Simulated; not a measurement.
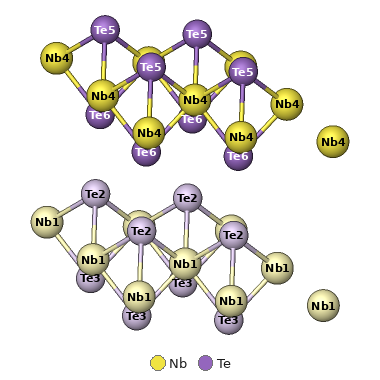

The system is a bilayer of two NbTe₂ sheets of the 1H type (6 atoms in the cell); the picture shows the structure at the first grid point; the lower layer is drawn fainter. The upper layer of a bilayer is slid over the lower one; relaxed at each slide: nothing; the origin of the map has Te6 above Te2; the distance between the facing planes is held at 3.48 Å. Places are given modulo a cell vector. The map is drawn in real space over the plane of the slide. The grid has 6 × 6 points; 7 points were computed and 29 follow by symmetry. Energies: mJ/m², counted from the lowest grid point. At a held distance the lowest stacking need not be the one that binds best once the distance relaxes. The calculation used an electronic-structure code, DFT PBE+D3(BJ), scalar-relativistic, plane waves, PAW. Settings: cutoff 420 eV, k-mesh 9×9×1, gaussian smearing 0.1 eV, no spin polarisation.

Its coordinates:

```yaml
crystal:
  lattice:
    - [3.63003, 0.00000, 0.00000]
    - [-1.81501, 3.14369, 0.00000]
    - [0.00000, 0.00000, 24.92852]
  atoms:
    - { symbol: Nb, position: [0.00000, 0.00000, 0.25501] }
    - { symbol: Te, position: [0.33333, 0.66667, 0.32951] }
    - { symbol: Te, position: [0.33333, 0.66667, 0.18052] }
    - { symbol: Nb, position: [0.00000, 0.00000, 0.54361] }
    - { symbol: Te, position: [0.33333, 0.66667, 0.61811] }
    - { symbol: Te, position: [0.33333, 0.66667, 0.46911] }
```

Range: slide of the upper layer along the first cell vector from 0.000 to 0.833; slide of the upper layer along the second cell vector from 0.000 to 0.833.

What will the energy surface look like?

Answer. The lowest grid point is at (2/6, 4/6) of the cell vectors; the map holds 2 wells of about this depth. The highest grid point, (0/6, 0/6) of the cell vectors, lies 194 mJ/m² above the lowest. On the interpolated surface the easiest way out of the lowest well to a well of about the same depth near (4/6, 2/6) of the cell vectors passes a barrier of about 18 mJ/m². Facing atoms of the upper layer at the lowest point: Te above a hollow, the Nb behind them above Te; at the highest: Te above Te, the Nb behind them above Nb.

```tsv
second ↓, first →	0/6	1/6	2/6	3/6	4/6	5/6
5/6	150	84	20	20	84	150
4/6	62	20	0	20	62	84
3/6	18	20	20	18	20	20
2/6	62	84	62	20	0	20
1/6	150	150	84	20	20	84
0/6	194	150	62	18	62	150
```

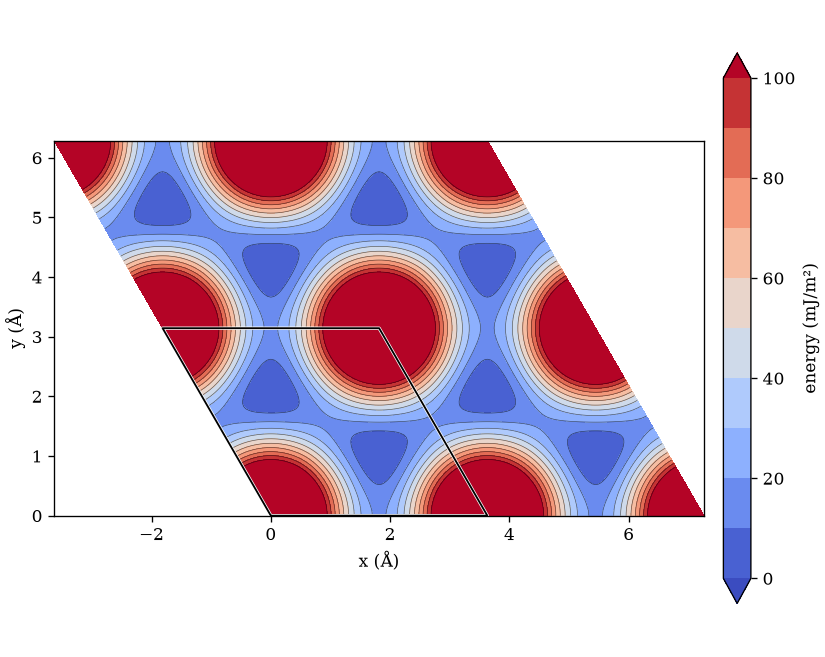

Drawn: filled contours, the outline of one cell of the 2 × 2 shown, one colour for all values above the top of the scale. Between grid points the surface is interpolated.

Time for the 7 points that were run: 92 s on 1 thread of AMD EPYC 9R45 96-Core Processor (Zen 5), with other jobs on the host.
